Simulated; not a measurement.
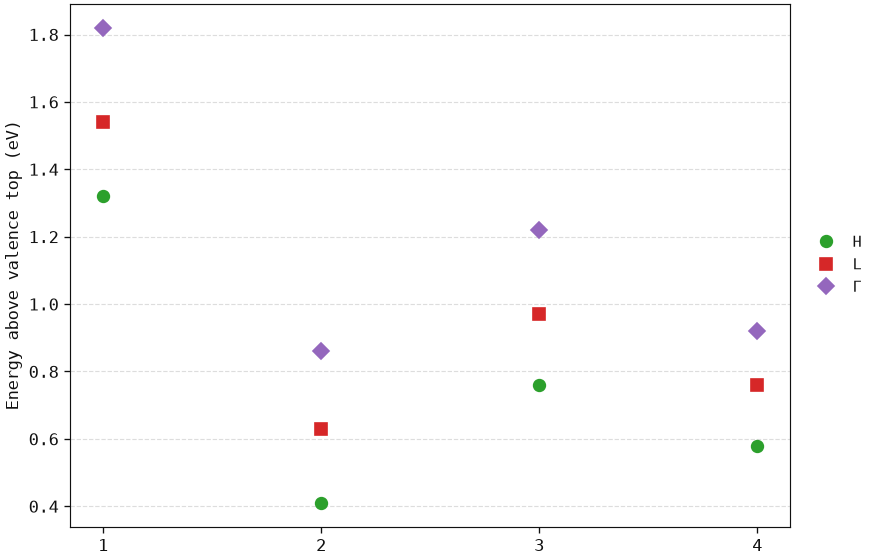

Lowest conduction level at each named k point, counted from the valence-band top at H, by several methods on one cell of SnSe, space group P6_3/mmc, 4 atoms in the cell, relaxed with r2SCAN; a = 5.064 Å, c = 6.073 Å (hexagonal axes). All runs are without spin-orbit coupling and carry no moments.

Question: Which column is which method? They are HSE06, r2SCAN, PBE and PBE0.

Answer: 1 is PBE0; 2 is PBE; 3 is HSE06; 4 is r2SCAN.

| method | program | H (eV) | L (eV) | Γ (eV) |
| --- | --- | --- | --- | --- |
| PBE | unnamed code | 0.41 | 0.63 | 0.86 |
| r2SCAN | unnamed code | 0.58 | 0.76 | 0.92 |
| HSE06 | unnamed code | 0.76 | 0.97 | 1.22 |
| PBE0 | unnamed code | 1.32 | 1.54 | 1.82 |

Question: Does PBE0 shift these levels rigidly from PBE?

Answer: The shifts are +0.91 eV at H, +0.91 eV at L and +0.96 eV at Γ, and at points that aren't plotted +0.97 eV (A), +1.05 eV (M) and +1.01 eV (K): over the named points that both runs hold, a spread of 0.14 eV on a mean of 0.97 eV, so one shift describes them well.

Settings. PBE: built-in PAW set, 6×6×4 k mesh, 420 eV cutoff, Fermi-Dirac smearing of 0.02 eV. r2SCAN: built-in PAW set, 6×6×4 k mesh, 500 eV cutoff, fixed occupations. HSE06: built-in PAW set, 6×6×4 k mesh, 420 eV cutoff, fixed occupations. PBE0: built-in PAW set, 6×6×4 k mesh, 420 eV cutoff, fixed occupations.

These are four of the 5 methods that were run on this cell. Spin-orbit coupling is left out, which matters for Sn and Se. The usual form of SnSe is layered orthorhombic. r2SCAN, HSE06 and PBE0: the PAW data sets were made with another functional. LDA, GGA and most meta-GGA functionals understate gaps.

Wall time of the runs with 4 atoms in the input: PBE band structure, 9.4 s; r2SCAN single point, 12 s; HSE06 single point, 5.7 min; PBE0 single point, 5.9 min. They ran on 2 threads of Intel Xeon at 2.7 GHz. Launch command: `dft run input.yaml --threads 2 --pin off --max-ram 2211MiB --backend cpu --events-out ev --progress --plain --runs-dir out`. The times give a sense of scale, and aren't a controlled comparison. The hosts were shared, and the program was a development build.
